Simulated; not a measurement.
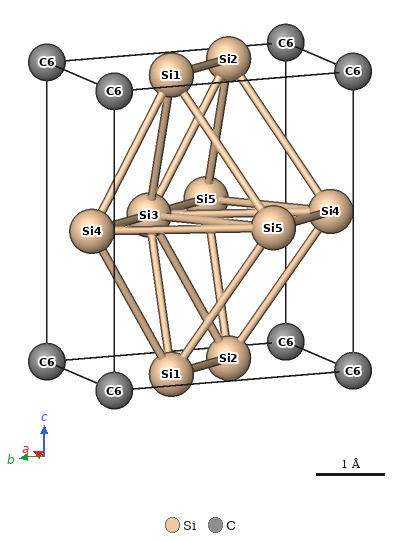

Figure 1. The structure as given in the input (ball-and-stick view of the cell of the calculation, seen at an oblique angle; atoms are numbered from 1 in the order of the input). An atom can appear more than once, as a periodic image.

# Two runs on Si5C

System: Si5C (P-62m, 6 atoms in the cell).
Method of the first run: DFT PBE, scalar-relativistic, plane waves, PAW, spin-polarised.

The structure was made by a generator, so it may or may not be a known phase. Text and figures count atoms from 1; the logs count them from 0 in places.

### Input file, the first run
```yaml
crystal:
  lattice:
    - [4.78816763, 0.0, 0.0]
    - [-2.39408381, 4.1466748, 0.0]
    - [0.0, 0.0, 4.47214259]
  atoms:
    - { symbol: Si, position: [0.33333333, 0.66666667, 0.0] }
    - { symbol: Si, position: [0.66666667, 0.33333333, 0.0] }
    - { symbol: Si, position: [0.66666667, 0.66666667, 0.5] }
    - { symbol: Si, position: [0.33333333, 0.0, 0.5] }
    - { symbol: Si, position: [0.0, 0.33333333, 0.5] }
    - { symbol: C, position: [0.0, 0.0, 0.0], spin: 1.0 }
basis:
  ecutwfc: 420
kpoints:
  mp_grid: { grid: [6, 6, 4] }
hamiltonian:
  xc: pbe
scf:
  occupations: { method: gaussian, width: 0.1 }
  lower_state_search: "off"
output:
  forces: true
  stress: true
  eigenvalues: true
  populations: true
magnetization:
  spin_polarized: true
```

Launched with:
```bash
dft run input.yaml --threads 1 --pin off --max-ram 2560MiB --backend cpu --events-out ev --progress --plain --runs-dir out
```

Hardware: 1 thread of Intel Xeon @ 2.50GHz (Skylake/Cascade Lake), 189 GiB of memory available, shared host.

### Output, shortened to warnings, some set-up lines, iterations and results (the first run)
```
WARN: the starting moments were not kept: the SCF closed with an absolute magnetisation of 2.7e-5 μB, where they sum to 1 μB in size (1 site). That is at most 0.1 of that sum. Measured as dr2_m measures the in/out step, that magnetisation stands 8.9e-11 eV from none, at or under the dr2_threshold of 1.0e-7 eV: it is no larger than a step whose dr2_m would equal this threshold. The system may hold …
Basis set: ecut = 420 eV, 1707 PW (Γ), exchange–correlation on 72×72×60 points (8 copies of the dense FFT grid, shifted against one another)
Symmetry: 12 space group operations
k-points: 21 of 144 (time reversal used)
Initial density: superposition of atomic densities (chi_scale 0.1, normalization cell, long waves kept (reshape's long-wave potential 0.03 eV rms))
[...]
SCF iter   1: F=—  HF=-3422.981635 eV  |F-HF|=—  |Δ(HF+E_count)|=         —  Δρ=1.70e-2 (↑1.70e-2 ↓1.11e-2)  dr2=5.65e-1  dr2_m=6.63e-2  M=0.540 μB ∫|m|=0.578 μB  β_m=0.30  …
SCF iter   2: F=—  HF=-3422.951296 eV  |F-HF|=—  |Δ(HF+E_count)|=   3.03e-2  Δρ=1.16e-2 (↑1.16e-2 ↓9.60e-3)  dr2=2.55e-1  dr2_m=3.99e-2  M=0.534 μB ∫|m|=0.561 μB  β_m=0.30  …
SCF iter   3: F=—  HF=-3422.917116 eV  |F-HF|=—  |Δ(HF+E_count)|=   3.42e-2  Δρ=7.26e-3 (↑5.76e-3 ↓7.26e-3)  dr2=4.76e-2  dr2_m=2.51e-2  M=0.520 μB ∫|m|=0.539 μB  β_m=0.30  …
SCF iter   4: F=—  HF=-3422.918860 eV  |F-HF|=—  |Δ(HF+E_count)|=   1.74e-3  Δρ=5.20e-3 (↑5.20e-3 ↓4.69e-3)  dr2=1.34e-3  dr2_m=1.97e-2  M=0.487 μB ∫|m|=0.500 μB  β_m=0.30  …
SCF iter   5: F=—  HF=-3422.928779 eV  |F-HF|=—  |Δ(HF+E_count)|=   9.92e-3  Δρ=4.29e-3 (↑4.29e-3 ↓4.18e-3)  dr2=6.25e-4  dr2_m=1.45e-2  M=0.462 μB ∫|m|=0.471 μB  β_m=0.30  …
[... 9 lines ...]
SCF iter  15: F=—  HF=-3422.961006 eV  |F-HF|=—  |Δ(HF+E_count)|=   6.48e-6  Δρ=1.32e-5 (↑1.18e-5 ↓1.32e-5)  dr2=2.84e-8  dr2_m=1.22e-7  M=-0.001 μB ∫|m|=0.001 μB  β_m=0.97  …
SCF iter  16: F=-3422.961007 eV  HF=-3422.961007 eV  |F-HF|=1.38e-8  |Δ(HF+E_count)|=   2.97e-7  Δρ=4.29e-6 (↑4.29e-6 ↓4.12e-6)  dr2=6.14e-9  dr2_m=1.39e-8  M=-0.001 μB …
SCF iter  17: F=-3422.961007 eV  HF=-3422.961007 eV  |F-HF|=8.27e-10  |Δ(HF+E_count)|=   4.56e-8  Δρ=1.01e-6 (↑9.43e-7 ↓1.01e-6)  dr2=1.21e-10  dr2_m=7.55e-10  M=-0.000 μB …
SCF iter  18: F=-3422.961007 eV  HF=-3422.961007 eV  |F-HF|=6.37e-12  |Δ(HF+E_count)|=   2.88e-9  Δρ=1.85e-7 (↑1.25e-7 ↓1.85e-7)  dr2=3.84e-11  dr2_m=1.60e-11  M=-0.000 μB …
SCF 1 converged in 18 iterations: F = -3422.961007 eV  dr2 = 3.84e-11
SCF converged after 18 iterations
Magnetization: -0.0000 μB (12.0000 up, 12.0000 down)
Absolute magnetization: 0.0000 μB (∫|ρ↑−ρ↓|, with the PAW one-centre terms)
Spin contamination: 0.0000 ħ² per cell (⟨S²⟩ above its minimum at these occupations)
Per-site moments (μB) at R_I (Å): [(-2.208131579495282e-6, 1.1332426263173205), (-2.20813157950631e-6, 1.1332426263173205), (-1.6294079759798043e-6, 1.133242620579956), (-1.629407975986299e-6, 1.133242620579956), (-1.6294079759899994e-6, 1.133242620579956), (-1.1997987626628238e-5, …
Free energy (F): -3422.961007 eV
Harris-Foulkes:  -3422.961007 eV  (|F-HF|=6.37e-12)
Internal energy: -3422.934518 eV  (E = F + TS)
E sigma→0 (E₀):  -3422.947762 eV
Entropy (-TS):   -0.026489 eV (-4.415 meV/atom)
Fermi energy:    9.064350 eV
--- Per-component energies (eV) ---
  E_band       = 87.319444
  E_kinetic    = 270.595100
  E_local      = -77.156775  (includes V_loc(G=0)·N_el)
  E_nonlocal   = 153.662548
  E_hartree    = 21.099494
  E_xc         = -320.944895
  E_vxc        = -289.079245  (∫ρ·V_xc dr)
  E_paw        = -2657.115478  (= ΣΔE_a)
  E_vpaw       = -12.901236  (= ΣTr[D̂ρ^β])
  E_aug_tail   = 0.000040  (compensation charges beyond the density's cutoff)
  E_ewald      = -813.074552
  E_smearing   = -0.026489  (= −TS)
  E_closure    = -0.000000  (closes the sum)
  Σ components = -3422.961007   (vs F -3422.961007, Δ=0.00e0)
--- Forces (eV/Å), atoms counted from 1 ---
  atom   1  Si     0.00000000    -0.00000000    -0.00000000
  atom   2  Si    -0.00000000    -0.00000000    -0.00000000
  atom   3  Si     0.22026863     0.38151647     0.00000000
  atom   4  Si    -0.44053727     0.00000000     0.00000000
  atom   5  Si     0.22026863    -0.38151647     0.00000000
  atom   6  C      0.00000000    -0.00000000     0.00000000
  max |Σ_I F_I| component: 1.20e-16 eV/Å
--- Stress (GPa, compression-positive) ---
      -11.699946      -0.000000       0.000000
        0.000000     -11.699946      -0.000000
        0.000000      -0.000000      -8.781494
  P = ⅓ Tr σ = -10.7271 GPa (-107.271 kbar)
--- Löwdin populations: 6 sites ---
  site symbol       q [e]    m [muB]
     0     Si      3.8147    -0.0000
     1     Si      3.8147    -0.0000
     2     Si      3.7981    -0.0000
     3     Si      3.7981    -0.0000
     4     Si      3.7981    -0.0000
     5      C      4.5291    -0.0000
  spilling = 0.018639 (of n_electrons = 24.000000)
```

For the second run the input was changed thus:
```diff
-    - [4.78816763, 0.0, 0.0]
-    - [-2.39408381, 4.1466748, 0.0]
-    - [0.0, 0.0, 4.47214259]
+    - [4.529042336, 0.0, 0.0]
+    - [-2.264521168, 3.9222657178, 0.0]
+    - [0.0, 0.0, 4.33049956]
-    - { symbol: Si, position: [0.33333333, 0.66666667, 0.0] }
-    - { symbol: Si, position: [0.66666667, 0.33333333, 0.0] }
-    - { symbol: Si, position: [0.66666667, 0.66666667, 0.5] }
-    - { symbol: Si, position: [0.33333333, 0.0, 0.5] }
-    - { symbol: Si, position: [0.0, 0.33333333, 0.5] }
+    - { symbol: Si, position: [0.3333333333, 0.6666666667, 0.0] }
+    - { symbol: Si, position: [0.6666666667, 0.3333333333, 0.0] }
+    - { symbol: Si, position: [0.6765835668, 0.6765835668, 0.5] }
+    - { symbol: Si, position: [0.3234164332, 0.0, 0.5] }
+    - { symbol: Si, position: [0.0, 0.3234164332, 0.5] }
```

What does this change do to the results?

With the same functional and potentials, the second run lies 87.9 meV per atom lower. The pressure goes from −10.73 to −0.01 GPa. The largest force goes from 0.441 to 0.020 eV/Å. The volume per atom goes from 14.80 to 12.82 Å³. The SCF takes 15 iterations against 18. The plane waves at Γ go from 1707 to 1509.

### Output, shortened to warnings, some set-up lines, iterations and results (the second run)
```
WARN: the starting moments were not kept: the SCF closed with an absolute magnetisation of 8.2e-6 μB, where they sum to 1 μB in size (1 site). That is at most 0.1 of that sum. Measured as dr2_m measures the in/out step, that magnetisation stands 8.8e-12 eV from none, at or under the dr2_threshold of 1.0e-7 eV: it is no larger than a step whose dr2_m would equal this threshold. The system may hold …
Basis set: ecut = 420 eV, 1509 PW (Γ), exchange–correlation on 64×64×60 points (8 copies of the dense FFT grid, shifted against one another)
Symmetry: 12 space group operations
k-points: 21 of 144 (time reversal used)
Initial density: superposition of atomic densities (chi_scale 0.1, normalization cell, long waves kept (reshape's long-wave potential 0.02 eV rms))
[...]
SCF iter   1: F=—  HF=-3423.460396 eV  |F-HF|=—  |Δ(HF+E_count)|=         —  Δρ=2.03e-2 (↑2.03e-2 ↓1.48e-2)  dr2=5.84e-1  dr2_m=1.04e-1  M=0.344 μB ∫|m|=0.443 μB  β_m=0.30  …
SCF iter   2: F=—  HF=-3423.449081 eV  |F-HF|=—  |Δ(HF+E_count)|=   1.13e-2  Δρ=1.49e-2 (↑1.49e-2 ↓1.29e-2)  dr2=2.90e-1  dr2_m=7.11e-2  M=0.260 μB ∫|m|=0.385 μB  β_m=0.30  …
SCF iter   3: F=—  HF=-3423.417664 eV  |F-HF|=—  |Δ(HF+E_count)|=   3.14e-2  Δρ=1.01e-2 (↑7.90e-3 ↓1.01e-2)  dr2=3.61e-2  dr2_m=4.96e-2  M=0.187 μB ∫|m|=0.334 μB  β_m=0.30  …
SCF iter   4: F=—  HF=-3423.433381 eV  |F-HF|=—  |Δ(HF+E_count)|=   1.57e-2  Δρ=7.19e-3 (↑7.19e-3 ↓7.14e-3)  dr2=9.26e-4  dr2_m=3.61e-2  M=0.140 μB ∫|m|=0.282 μB  β_m=0.30  …
SCF iter   5: F=—  HF=-3423.450438 eV  |F-HF|=—  |Δ(HF+E_count)|=   1.71e-2  Δρ=6.01e-3 (↑6.01e-3 ↓6.00e-3)  dr2=4.85e-4  dr2_m=2.54e-2  M=0.108 μB ∫|m|=0.240 μB  β_m=0.30  …
[... 6 lines ...]
SCF iter  12: F=—  HF=-3423.488176 eV  |F-HF|=—  |Δ(HF+E_count)|=   3.19e-6  Δρ=2.82e-5 (↑1.75e-5 ↓2.82e-5)  dr2=2.35e-6  dr2_m=7.25e-8  M=0.000 μB ∫|m|=0.001 μB  β_m=0.72  …
SCF iter  13: F=-3423.488176 eV  HF=-3423.488176 eV  |F-HF|=4.76e-8  |Δ(HF+E_count)|=   2.68e-7  Δρ=6.33e-6 (↑6.12e-6 ↓6.33e-6)  dr2=2.23e-9  dr2_m=2.70e-8  M=0.000 μB …
SCF iter  14: F=-3423.488176 eV  HF=-3423.488176 eV  |F-HF|=2.77e-9  |Δ(HF+E_count)|=   7.09e-8  Δρ=1.62e-6 (↑1.62e-6 ↓1.61e-6)  dr2=4.55e-10  dr2_m=1.79e-9  M=0.000 μB …
SCF iter  15: F=-3423.488176 eV  HF=-3423.488176 eV  |F-HF|=3.96e-11  |Δ(HF+E_count)|=   4.50e-9  Δρ=1.99e-7 (↑1.99e-7 ↓1.67e-7)  dr2=3.37e-12  dr2_m=2.28e-11  M=0.000 μB …
SCF 1 converged in 15 iterations: F = -3423.488176 eV  dr2 = 3.37e-12
SCF converged after 15 iterations
Magnetization: 0.0000 μB (12.0000 up, 12.0000 down)
Absolute magnetization: 0.0000 μB (∫|ρ↑−ρ↓|, with the PAW one-centre terms)
Spin contamination: 0.0000 ħ² per cell (⟨S²⟩ above its minimum at these occupations)
Per-site moments (μB) at R_I (Å): [(1.1281889517607715e-7, 1.0786230723937922), (1.1281889517985678e-7, 1.0786230723937922), (6.16805217833379e-7, 1.046533280522477), (6.1680521788523e-7, 1.0465332805224772), (6.168052178195919e-7, 1.046533280522477), (-2.592083715310675e-6, 1.0783422341658517)]
Free energy (F): -3423.488176 eV
Harris-Foulkes:  -3423.488176 eV  (|F-HF|=3.96e-11)
Internal energy: -3423.480332 eV  (E = F + TS)
E sigma→0 (E₀):  -3423.484254 eV
Entropy (-TS):   -0.007844 eV (-1.307 meV/atom)
Fermi energy:    11.060143 eV
--- Per-component energies (eV) ---
  E_band       = 122.218388
  E_kinetic    = 287.686957
  E_local      = -46.005773  (includes V_loc(G=0)·N_el)
  E_nonlocal   = 154.215352
  E_hartree    = 19.287350
  E_xc         = -327.599215
  E_vxc        = -298.060807  (∫ρ·V_xc dr)
  E_paw        = -2658.461109  (= ΣΔE_a)
  E_vpaw       = -14.192070  (= ΣTr[D̂ρ^β])
  E_aug_tail   = 0.000038  (compensation charges beyond the density's cutoff)
  E_ewald      = -852.603932
  E_smearing   = -0.007844  (= −TS)
  E_closure    = 0.000000  (closes the sum)
  Σ components = -3423.488176   (vs F -3423.488176, Δ=0.00e0)
--- Forces (eV/Å), atoms counted from 1 ---
  atom   1  Si     0.00000000    -0.00000000     0.00000000
  atom   2  Si    -0.00000000     0.00000000     0.00000000
  atom   3  Si     0.01018132     0.01763457     0.00000000
  atom   4  Si    -0.02036265    -0.00000000     0.00000000
  atom   5  Si     0.01018132    -0.01763457     0.00000000
  atom   6  C      0.00000000    -0.00000000     0.00000000
  max |Σ_I F_I| component: 1.79e-16 eV/Å
--- Stress (GPa, compression-positive) ---
       -0.152545       0.000000      -0.000000
        0.000000      -0.152545      -0.000000
       -0.000000      -0.000000       0.262692
  P = ⅓ Tr σ = -0.0141 GPa (-0.141 kbar)
--- Löwdin populations: 6 sites ---
  site symbol       q [e]    m [muB]
     0     Si      3.7859     0.0000
     1     Si      3.7859     0.0000
     2     Si      3.7661     0.0000
     3     Si      3.7661     0.0000
     4     Si      3.7661     0.0000
     5      C      4.5920    -0.0000
  spilling = 0.022407 (of n_electrons = 24.000000)
```

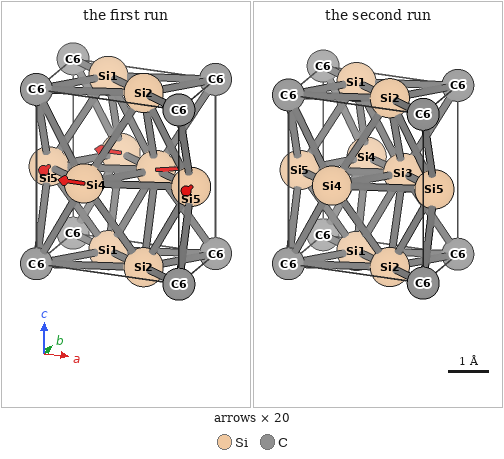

Figure 2. The two input geometries at one scale (ball-and-stick view of the cell of the calculation, seen slightly off an axis). The red arrows on the first give the shifts of the atoms relative to the cell, magnified 20 times. The largest moves relative to the cell, 0.045 Å, are those of Si3, Si4 and Si5. C stays in place. The drawn cell changes as follows: a = b 4.788 → 4.529 Å (−5.4 %), c 4.472 → 4.330 Å (−3.2 %); the volume changes by −13.4 %. Among the contacts that change: Si3–Si4 2.764 → 2.537 Å, Si1–C6 2.764 → 2.615 Å, Si1–Si2 2.764 → 2.615 Å, Si3–C6 2.747 → 2.614 Å.

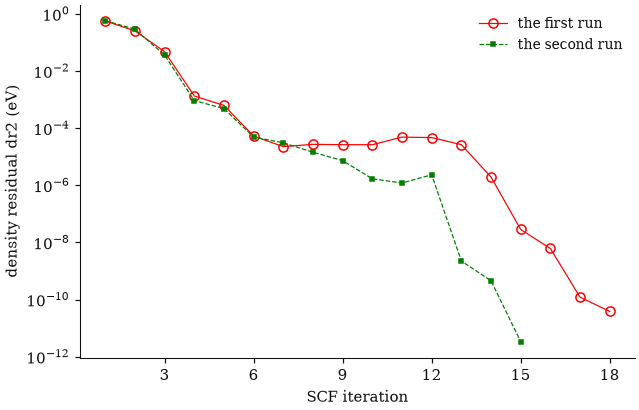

Figure 3. Convergence of the two runs: density residual dr2 against the SCF iteration. The first run takes 18 iterations in all, and the second run takes 15.

### The two runs side by side

| quantity | the first run | the second run |
| --- | --- | --- |
| outcome | converged | converged |
| free energy per atom (eV) | −570.4935 | −570.5814 |
| energy per atom, smearing taken to zero (eV) | −570.4913 | −570.5807 |
| gap on the mesh (eV) | 0.00 | 0.00 |
| net moment of the cell (μB) | 0.00 | 0.00 |
| absolute moment of the cell (μB) | 0.00 | 0.00 |
| pressure (GPa) | −10.73 | −0.01 |
| volume per atom (Å³) | 14.80 | 12.82 |
| largest force (eV/Å) | 0.441 | 0.020 |
| SCF iterations | 18 | 15 |
| irreducible k-points | 21 | 21 |
| plane waves at Γ | 1707 | 1509 |
| wall time (shared host) | 29 s | 23 s |

For both runs: Warnings: starting moments were lost or changed. For the first run: The cell is under a tension of 10.7 GPa at this level, so it is not at its volume of zero pressure.
